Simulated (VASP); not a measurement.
**Geometry relaxation of Ta (part 3 of 3)**

Continued. System: Ta (2 atoms in the cell). Method: Kohn-Sham DFT of a periodic cell, PBE, VASP PAW PBE potentials, recommended, no spin polarisation (VASP 6.6.1); cutoff 600 eV, 6×6×4 k-mesh, Gaussian smearing of 0.1 eV. The structure was made by a generator; it need not be a known phase. It belongs to a series of runs on one base structure; here: random cell with space group P6/mmm (No. 191).

Geometry of the input (Å; fractional positions):
```
3.1999  0.0000  0.0000
-1.5999  2.7712  0.0000
0.0000  0.0000  4.5223
Ta 0.0000  0.0000  0.2640
Ta 0.0000  0.0000  0.7360
```

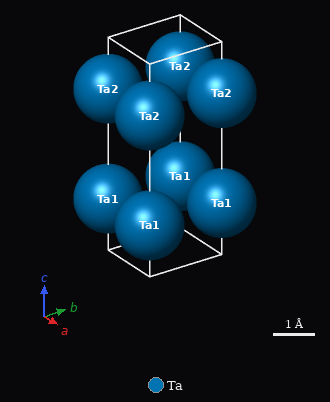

**Figure 1.** The geometry at step 8 of the log (spheres-only view of the cell of the calculation, seen slightly off an axis; atoms are numbered from 1 in the order of the input).

**Parts of OUTCAR, continued**
```
 k-point     2 :       0.1667   -0.0000    0.0000
  band No.  band energies     occupation
      1     -31.5709      2.00000
      2     -30.9991      2.00000
      3     -30.9099      2.00000
      4     -30.8537      2.00000
      5     -30.7708      2.00000
      6     -30.7549      2.00000
      7      -2.7835      2.00000
      8      -0.3302      2.00000
      9       1.3938      2.00000
     10       1.9836      2.00000
     11       2.9764      1.97855
     12       3.7036      0.00000
     13       4.6148      0.00000
     14       5.2159      0.00000
     15       5.4541      0.00000

 k-point     3 :       0.3333    0.0000    0.0000
  band No.  band energies     occupation
      1     -31.5127      2.00000
      2     -31.3619      2.00000
      3     -31.2577      2.00000
      4     -30.9401      2.00000
      5     -30.8543      2.00000
      6     -30.7123      2.00000
      7      -1.0023      2.00000
      8       0.7229      2.00000
      9       0.9243      2.00000
     10       1.6707      2.00000
     11       3.1742      0.61890
     12       3.8752      0.00000
     13       4.8406      0.00000
     14       5.6775      0.00000
     15       6.9477      0.00000

 k-point     4 :       0.5000   -0.0000    0.0000
  band No.  band energies     occupation
      1     -31.5368      2.00000
      2     -31.4826      2.00000
      3     -31.4253      2.00000
      4     -30.9828      2.00000
      5     -30.8955      2.00000
      6     -30.6908      2.00000
      7      -0.4791      2.00000
      8       0.1901      2.00000
      9       0.7850      2.00000
     10       2.1673      2.00000
     11       3.9990      0.00000
     12       4.0254      0.00000
     13       4.5935      0.00000
     14       7.3314      0.00000
     15       8.0590      0.00000

 k-point     5 :       0.1667    0.1667    0.0000
  band No.  band energies     occupation
      1     -31.5273      2.00000
      2     -31.2383      2.00000
      3     -31.1391      2.00000
      4     -30.9553      2.00000
      5     -30.8685      2.00000
      6     -30.7230      2.00000
      7      -1.2786      2.00000
      8       1.1315      2.00000
      9       1.2952      2.00000
     10       2.0029      2.00000
     11       2.1941      2.00000
     12       2.9280      1.99716
     13       4.5577      0.00000
     14       5.4311      0.00000
     15       6.3631      0.00000

 [... the levels of 15 k-points are left out ...]

 k-point    21 :       0.3333    0.3333    0.5000
  band No.  band energies     occupation
      1     -31.4560      2.00000
      2     -31.3196      2.00000
      3     -31.3196      2.00000
      4     -31.2204      2.00000
      5     -31.2204      2.00000
      6     -30.6944      2.00000
      7       1.3305      2.00000
      8       1.3305      2.00000
      9       2.7624      2.00000
     10       2.7624      2.00000
     11       3.0487      1.79826
     12       3.1867      0.49989
     13       3.1867      0.49989
     14       5.1741      0.00000
     15       5.1741      0.00000

[... ionic steps 4 to 13 ...]

--------------------------------------- Ionic step       14  -------------------------------------------

 number of electron      22.0000003 magnetization

------------------------ aborting loop because EDIFF is reached ----------------------------------------

  FORCE on cell =-STRESS in cart. coord.  units (eV):
  Direction    XX          YY          ZZ          XY          YZ          ZX
  --------------------------------------------------------------------------------------
  -------------------------------------------------------------------------------------
  Total       -0.0065282     -0.0065282     -0.0325344      0.0000000      0.0000000     -0.0000000
  in kB       -0.2656650     -0.2656650     -1.3239824      0.0000000      0.0000000     -0.0000000
  external PRESSURE =      -0.6184375 kB  Pullay stress =       0.0000000 kB

 VOLUME and BASIS-vectors are now :
 -----------------------------------------------------------------------------
  energy-cutoff  :      600.00
  volume of cell :       39.37
      direct lattice vectors                 reciprocal lattice vectors
     2.877884982  0.000000000 -0.000000000     0.347477403  0.200616172  0.000000000
    -1.438942491  2.492321504  0.000000000    -0.000000000  0.401232344 -0.000000000
    -0.000000000  0.000000000  5.489000708     0.000000000  0.000000000  0.182182523

 POSITION                                       TOTAL-FORCE (eV/Angst)
 -----------------------------------------------------------------------------------
      2.87788      0.00000      1.36772        -0.000000      0.000000      0.147070
     -0.00000      0.00000      4.12128         0.000000     -0.000000     -0.147070
 -----------------------------------------------------------------------------------
    total drift:                                0.000000     -0.000000      0.000000

  FREE ENERGIE OF THE ION-ELECTRON SYSTEM (eV)
  ---------------------------------------------------
  free  energy   TOTEN  =       -22.3844307296 eV

  energy  without entropy=      -22.3837316571  energy(sigma->0) =      -22.38408119

--------------------------------------- Ionic step       15  -------------------------------------------

 number of electron      22.0000003 magnetization

------------------------ aborting loop because EDIFF is reached ----------------------------------------

  FORCE on cell =-STRESS in cart. coord.  units (eV):
  Direction    XX          YY          ZZ          XY          YZ          ZX
  --------------------------------------------------------------------------------------
  -------------------------------------------------------------------------------------
  Total        0.0013801      0.0013801     -0.0025259     -0.0000000     -0.0000000      0.0000000
  in kB        0.0561939      0.0561939     -0.1028451     -0.0000000     -0.0000000      0.0000000
  external PRESSURE =       0.0031809 kB  Pullay stress =       0.0000000 kB

 VOLUME and BASIS-vectors are now :
 -----------------------------------------------------------------------------
  energy-cutoff  :      600.00
  volume of cell :       39.35
      direct lattice vectors                 reciprocal lattice vectors
     2.877584678  0.000000000 -0.000000000     0.347513666  0.200637108  0.000000000
    -1.438792339  2.492061433  0.000000000    -0.000000000  0.401274217 -0.000000000
    -0.000000000  0.000000000  5.487210411     0.000000000  0.000000000  0.182241964

 POSITION                                       TOTAL-FORCE (eV/Angst)
 -----------------------------------------------------------------------------------
     -0.00000      0.00000      1.36726        -0.000000      0.000000      0.148226
     -0.00000      0.00000      4.11995         0.000000     -0.000000     -0.148226
 -----------------------------------------------------------------------------------
    total drift:                               -0.000000     -0.000000      0.000000

  FREE ENERGIE OF THE ION-ELECTRON SYSTEM (eV)
  ---------------------------------------------------
  free  energy   TOTEN  =       -22.3844281389 eV

  energy  without entropy=      -22.3837234025  energy(sigma->0) =      -22.38407577

--------------------------------------- Ionic step       16  -------------------------------------------

 number of electron      22.0000003 magnetization

 Free energy of the ion-electron system (eV)
  ---------------------------------------------------
  ext. energy  EPLUGINS =         0.00000000
  ---------------------------------------------------
  free energy    TOTEN  =       -22.38509569 eV

  energy without entropy =      -22.38440336  energy(sigma->0) =      -22.38474953

 E-fermi :   5.0888     XC(G=0): -12.1084     alpha+bet :-12.1787

 val. band max:        4.9457426864   @ k =   0.1667   0.1667   0.0000
 cond. band min:       5.2489229953   @ k =   0.1667  -0.0000   0.5000
 fundamental gap:      0.3031803090
 Fermi energy:         5.0888239597

 k-point     1 :       0.0000    0.0000    0.0000
  band No.  band energies     occupation
      1     -29.7522      2.00000
      2     -28.5773      2.00000
      3     -28.5093      2.00000
      4     -28.5093      2.00000
      5     -28.4056      2.00000
      6     -28.4056      2.00000
      7      -2.6842      2.00000
      8       0.7357      2.00000
      9       2.1962      2.00000
     10       4.6217      2.00000
     11       5.7013      0.00000
     12       5.7013      0.00000
     13       6.5245      0.00000
     14       6.5245      0.00000
     15       7.7473      0.00000

 k-point     2 :       0.1667   -0.0000    0.0000
  band No.  band energies     occupation
      1     -29.7039      2.00000
      2     -28.7996      2.00000
      3     -28.6793      2.00000
      4     -28.5749      2.00000
      5     -28.5462      2.00000
      6     -28.4684      2.00000
      7      -1.6941      2.00000
      8       1.9077      2.00000
      9       2.6356      2.00000
     10       3.2370      2.00000
     11       4.7291      2.00000
     12       5.8109      0.00000
     13       6.7170      0.00000
     14       7.3323      0.00000
     15       7.5281      0.00000

 k-point     3 :       0.3333    0.0000    0.0000
  band No.  band energies     occupation
      1     -29.6058      2.00000
      2     -29.3470      2.00000
      3     -29.1983      2.00000
      4     -28.7036      2.00000
      5     -28.5916      2.00000
      6     -28.4836      2.00000
      7       0.2070      2.00000
      8       1.6471      2.00000
      9       2.7804      2.00000
     10       2.8871      2.00000
     11       4.8029      1.99995
     12       6.6127      0.00000
     13       7.2326      0.00000
     14       8.0449      0.00000
     15       9.4158      0.00000

 k-point     4 :       0.5000   -0.0000    0.0000
  band No.  band energies     occupation
      1     -29.6061      2.00000
      2     -29.5561      2.00000
      3     -29.4451      2.00000
      4     -28.7667      2.00000
      5     -28.6522      2.00000
      6     -28.4520      2.00000
      7       0.7306      2.00000
      8       1.0480      2.00000
      9       2.5567      2.00000
     10       3.0063      2.00000
     11       5.7046      0.00000
     12       6.2943      0.00000
     13       7.3572      0.00000
     14      10.3409      0.00000
     15      10.6038      0.00000

 k-point     5 :       0.1667    0.1667    0.0000
  band No.  band energies     occupation
      1     -29.6306      2.00000
      2     -29.1613      2.00000
      3     -29.0219      2.00000
      4     -28.7287      2.00000
      5     -28.6148      2.00000
      6     -28.4994      2.00000
      7      -0.0770      2.00000
      8       2.1424      2.00000
      9       3.3571      2.00000
     10       3.6476      2.00000
     11       3.7846      2.00000
     12       4.9457      1.95698
     13       6.1307      0.00000
     14       8.5952      0.00000
     15       8.7988      0.00000

 [... the levels of 15 k-points are left out ...]

 k-point    21 :       0.3333    0.3333    0.5000
  band No.  band energies     occupation
      1     -29.2113      2.00000
      2     -29.2113      2.00000
      3     -29.2111      2.00000
      4     -29.2111      2.00000
      5     -29.0044      2.00000
      6     -29.0027      2.00000
      7       3.4433      2.00000
      8       3.4433      2.00000
      9       3.4456      2.00000
     10       3.4456      2.00000
     11       6.2988      0.00000
     12       6.3920      0.00000
     13       6.3920      0.00000
     14       6.3943      0.00000
     15       6.3943      0.00000

------------------------ aborting loop because EDIFF is reached ----------------------------------------

  FORCE on cell =-STRESS in cart. coord.  units (eV):
  Direction    XX          YY          ZZ          XY          YZ          ZX
  --------------------------------------------------------------------------------------
  -------------------------------------------------------------------------------------
  Total        0.0122742      0.0122742      0.0314187     -0.0000000      0.0000000      0.0000000
  in kB        0.4999271      0.4999271      1.2796793     -0.0000000      0.0000000      0.0000000
  external PRESSURE =       0.7598445 kB  Pullay stress =       0.0000000 kB

 VOLUME and BASIS-vectors are now :
 -----------------------------------------------------------------------------
  energy-cutoff  :      600.00
  volume of cell :       39.34
      direct lattice vectors                 reciprocal lattice vectors
     2.877460142  0.000000000 -0.000000000     0.347528706  0.200645792  0.000000000
    -1.438730071  2.491953581 -0.000000000    -0.000000000  0.401291584 -0.000000000
    -0.000000000  0.000000000  5.485907216     0.000000000  0.000000000  0.182285256

 POSITION                                       TOTAL-FORCE (eV/Angst)
 -----------------------------------------------------------------------------------
      2.87746      0.00000      1.37125        -0.000000      0.000000      0.007170
     -0.00000      0.00000      4.11466         0.000000     -0.000000     -0.007170
 -----------------------------------------------------------------------------------
    total drift:                                0.000000     -0.000000     -0.000000

  FREE ENERGIE OF THE ION-ELECTRON SYSTEM (eV)
  ---------------------------------------------------
  free  energy   TOTEN  =       -22.3850956923 eV

  energy  without entropy=      -22.3844033625  energy(sigma->0) =      -22.38474953

 reached required accuracy - stopping structural energy minimisation
```

**CONTCAR**
```
Ta
   1.00000000000000
     2.8774601416454701    0.0000000000053819   -0.0000000000000000
    -1.4387300708630359    2.4919535810552835   -0.0000000000000000
    -0.0000000000000000    0.0000000000000000    5.4859072164484255
  Ta
     2
Direct
     1.0000000000000000    0.0000000000000000    0.2499587926377349
     0.0000000000000000    0.0000000000000000    0.7500412073622653

  0.00000000E+00  0.00000000E+00  0.00000000E+00
  0.00000000E+00  0.00000000E+00  0.00000000E+00
```

**Trajectory as extended XYZ (Å, eV, eV/Å), 16 frames, from step=0 to step=15**
```
2
Lattice="3.1999 0.0000 0.0000 -1.5999 2.7712 0.0000 0.0000 0.0000 4.5223" Properties=species:S:1:pos:R:3:forces:R:3 step=0 energy=-19.67318
Ta    0.0000    0.0000    1.1939    0.0000   0.0000  -6.4313
Ta    0.0000    0.0000    3.3284    0.0000   0.0000   6.4313
2
Lattice="2.9658 0.0000 -0.0000 -1.4829 2.5684 0.0000 -0.0000 0.0000 6.8485" Properties=species:S:1:pos:R:3:forces:R:3 step=1 energy=-20.63893
Ta    1.4829    2.5684    1.3382    0.0000   0.0000   0.9148
Ta    0.0000    0.0000    5.5103    0.0000   0.0000  -0.9148
2
Lattice="2.9837 0.0000 -0.0000 -1.4919 2.5840 0.0000 -0.0000 0.0000 6.6702" Properties=species:S:1:pos:R:3:forces:R:3 step=2 energy=-20.70570
Ta    0.0000    0.0000    1.3265    0.0000   0.0000   1.2370
Ta    2.9837    0.0000    5.3437    0.0000   0.0000  -1.2370
2
Lattice="3.0014 0.0000 -0.0000 -1.5007 2.5993 0.0000 -0.0000 0.0000 6.4943" Properties=species:S:1:pos:R:3:forces:R:3 step=3 energy=-20.77997
Ta   -1.5007    2.5993    1.3144    0.0000   0.0000   1.6731
Ta    0.0000    0.0000    5.1799    0.0000   0.0000  -1.6731
2
Lattice="3.1007 0.0000 -0.0000 -1.5503 2.6852 0.0000 -0.0000 0.0000 5.5083" Properties=species:S:1:pos:R:3:forces:R:3 step=4 energy=-21.12636
Ta    0.0000    0.0000    1.2264    0.0000   0.0000   4.3609
Ta    3.1007    0.0000    4.2819    0.0000   0.0000  -4.3609
2
Lattice="2.5933 0.0000 -0.0000 -1.2966 2.2459 0.0000 -0.0000 -0.0000 6.5855" Properties=species:S:1:pos:R:3:forces:R:3 step=5 energy=-20.47040
Ta    0.0000    0.0000    1.5941    0.0000   0.0000   0.2794
Ta    0.0000    0.0000    4.9914    0.0000   0.0000  -0.2794
2
Lattice="2.8969 0.0000 -0.0000 -1.4484 2.5088 0.0000 -0.0000 0.0000 5.9409" Properties=species:S:1:pos:R:3:forces:R:3 step=6 energy=-21.93585
Ta   -1.4484    2.5088    1.3803    0.0000   0.0000   1.4498
Ta    0.0000    0.0000    4.5606    0.0000   0.0000  -1.4498
2
Lattice="2.9136 0.0000 -0.0000 -1.4568 2.5233 0.0000 -0.0000 0.0000 5.9054" Properties=species:S:1:pos:R:3:forces:R:3 step=7 energy=-21.93769
Ta    0.0000    0.0000    1.3686    0.0000   0.0000   1.6258
Ta    0.0000    0.0000    4.5368    0.0000   0.0000  -1.6258
2
Lattice="2.8259 0.0000 -0.0000 -1.4129 2.4473 0.0000 -0.0000 0.0000 5.4050" Properties=species:S:1:pos:R:3:forces:R:3 step=8 energy=-22.25181
Ta   -1.4129    2.4473    1.3071    0.0000   0.0000   1.6820
Ta    0.0000    0.0000    4.0979    0.0000   0.0000  -1.6820
2
Lattice="2.8382 0.0000 -0.0000 -1.4191 2.4579 0.0000 -0.0000 0.0000 5.4752" Properties=species:S:1:pos:R:3:forces:R:3 step=9 energy=-22.26376
Ta    0.0000    0.0000    1.3156    0.0000   0.0000   1.8004
Ta    0.0000    0.0000    4.1596    0.0000   0.0000  -1.8004
2
Lattice="2.8876 0.0000 -0.0000 -1.4438 2.5007 -0.0000 -0.0000 0.0000 5.3236" Properties=species:S:1:pos:R:3:forces:R:3 step=10 energy=-22.24790
Ta   -1.4438    2.5007    1.3745    0.0000   0.0000  -1.8200
Ta    0.0000    0.0000    3.9491    0.0000   0.0000   1.8200
2
Lattice="2.8629 0.0000 -0.0000 -1.4314 2.4793 0.0000 -0.0000 0.0000 5.3995" Properties=species:S:1:pos:R:3:forces:R:3 step=11 energy=-22.36458
Ta    2.8629    0.0000    1.3443    0.0000   0.0000   0.2107
Ta    0.0000    0.0000    4.0552    0.0000   0.0000  -0.2107
2
Lattice="2.8934 0.0000 -0.0000 -1.4467 2.5058 -0.0000 -0.0000 0.0000 5.5816" Properties=species:S:1:pos:R:3:forces:R:3 step=12 energy=-22.36439
Ta    0.0000    0.0000    1.3919    0.0000   0.0000   0.0956
Ta    0.0000    0.0000    4.1897    0.0000   0.0000  -0.0956
2
Lattice="2.8779 0.0000 -0.0000 -1.4389 2.4923 0.0000 -0.0000 0.0000 5.4890" Properties=species:S:1:pos:R:3:forces:R:3 step=13 energy=-22.38443
Ta    2.8779    0.0000    1.3677    0.0000   0.0000   0.1471
Ta    0.0000    0.0000    4.1213    0.0000   0.0000  -0.1471
2
Lattice="2.8776 0.0000 -0.0000 -1.4388 2.4921 0.0000 -0.0000 0.0000 5.4872" Properties=species:S:1:pos:R:3:forces:R:3 step=14 energy=-22.38443
Ta    0.0000    0.0000    1.3673    0.0000   0.0000   0.1482
Ta    0.0000    0.0000    4.1200    0.0000   0.0000  -0.1482
2
Lattice="2.8775 0.0000 -0.0000 -1.4387 2.4920 -0.0000 -0.0000 0.0000 5.4859" Properties=species:S:1:pos:R:3:forces:R:3 step=15 energy=-22.38510
Ta    2.8775    0.0000    1.3713    0.0000   0.0000   0.0072
Ta    0.0000    0.0000    4.1147    0.0000   0.0000  -0.0072
```

Timing: the PBE cell relaxation behind this (2 atoms in its input) needed 75 s of wall time on one MPI rank of Intel Xeon 6975P-C (Granite Rapids). Launch command: `mpirun -np 1 vasp_std > vasp.out`. The host was shared with other jobs, which can slow a run.
